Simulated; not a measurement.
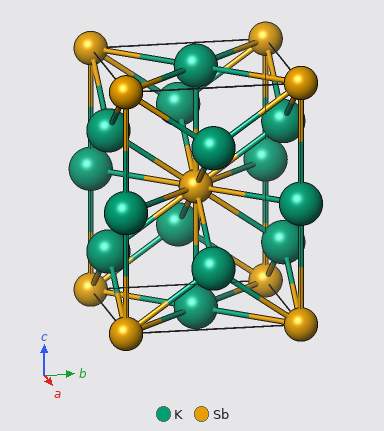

Shown here is a ball-and-stick view of the crystal, taken slightly off an axis. Thin lines show the conventional unit cell, with boundary atoms drawn in all their periodic places.

K3Sb, space group Immm (No. 71), a = 5.913 Å, b = 6.036 Å, c = 8.449 Å, α = 90.00°, β = 90.00°, γ = 90.00°. The structure was taken from a structure type filled with these elements by a generator (whether the compound takes this form wasn't checked). The cell was then strained or its atoms displaced on purpose. It was the input of a calculation with the program.

This one geometry was computed with an electronic-structure code (DFT, plane waves, PAW) at three levels of theory: PBE, r2SCAN and HSE06. It was relaxed with r2SCAN and then strained.

**How does the band gap change with the level of theory?**

PBE: a gap of 0.79 eV, direct; r2SCAN: a gap of 1.32 eV, direct; HSE06: a gap of 1.34 eV, direct.

**Collect the results in a table.**

| level | cutoff (eV) | k-mesh of the run's cell | gap (eV) | pressure (GPa) |
| --- | --- | --- | --- | --- |
| PBE | 420 | 6×6×6 | 0.79 | 0.5 |
| r2SCAN | 500 | 6×6×6 | 1.32 | 0.0 |
| HSE06 | 420 | 4×4×4 | 1.34 | 0.2 |

Gaps are taken on the k-mesh, the band path or extra points of each run.

Wall-clock times with 4 atoms in the input: PBE single point, 5.3 s; r2SCAN single point, 12 s; HSE06 single point, 1.7 min. They ran on 4 threads (processor not recorded). Launch command: `dft run input.yaml --threads 4 --pin off --max-ram 3686MiB --backend cpu --events-out ev --progress --plain --runs-dir out`. This isn't a like-for-like benchmark. The program was a development build.
